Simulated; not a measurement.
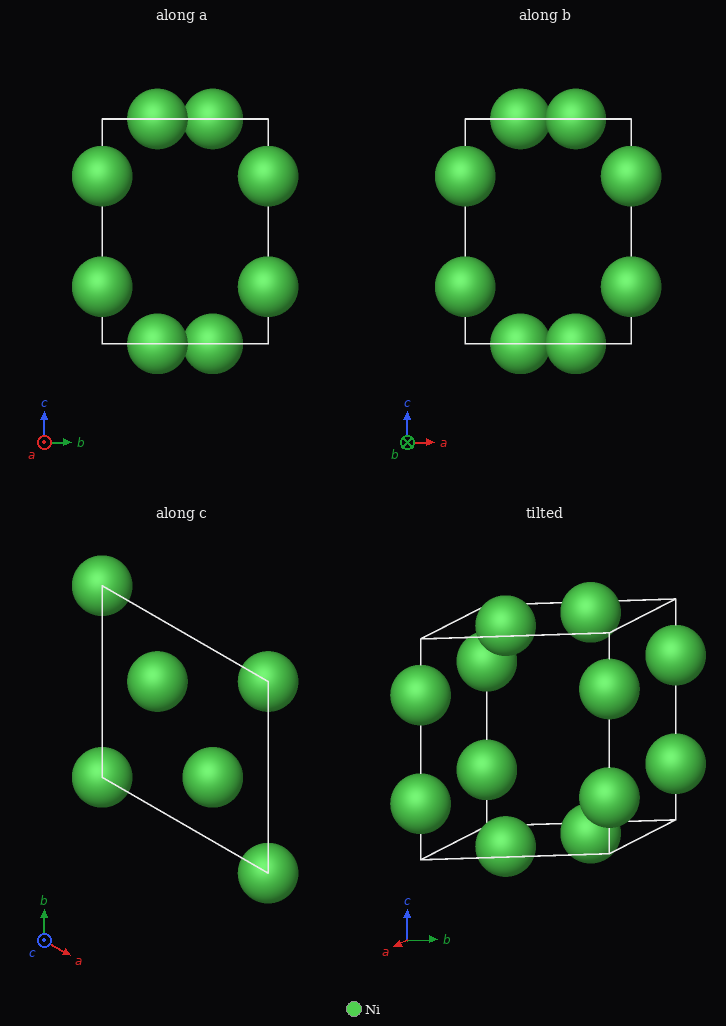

View along the a axis, along the b axis, along the c axis and slightly off an axis, drawn as a spheres-only model. The edges of the conventional unit cell are marked.

Lattice parameters: a = 3.8712 Å, b = 3.8712 Å, c = 4.5435 Å, α = 90.000°, β = 90.000°, γ = 120.000°.

Question: Record the structure as a CIF in P1 with every atom of the cell, with free fractional coordinates to two decimals.

Answer:
```cif
data_structure
_symmetry_space_group_name_H-M 'P 1'
_symmetry_Int_Tables_number 1
_cell_length_a 3.8712
_cell_length_b 3.8712
_cell_length_c 4.5435
_cell_angle_alpha 90.000
_cell_angle_beta 90.000
_cell_angle_gamma 120.000
_cell_volume 58.97
loop_
_atom_site_label
_atom_site_type_symbol
_atom_site_fract_x
_atom_site_fract_y
_atom_site_fract_z
_atom_site_occupancy
Ni1 Ni 0.00 0.00 0.25 1
Ni2 Ni 0.00 0.00 0.75 1
Ni3 Ni 0.3333 0.6667 0.00 1
Ni4 Ni 0.6667 0.3333 0.00 1
```

The initial geometry was a structure type filled with this element by a generator (whether the element takes this form wasn't checked). The structure drawn was relaxed with DFT PBE, scalar-relativistic, plane waves, PAW.

The PBE cell relaxation behind this (4 atoms in its input) took 2.5 min of wall time on one thread (processor not recorded). The program was a development build.
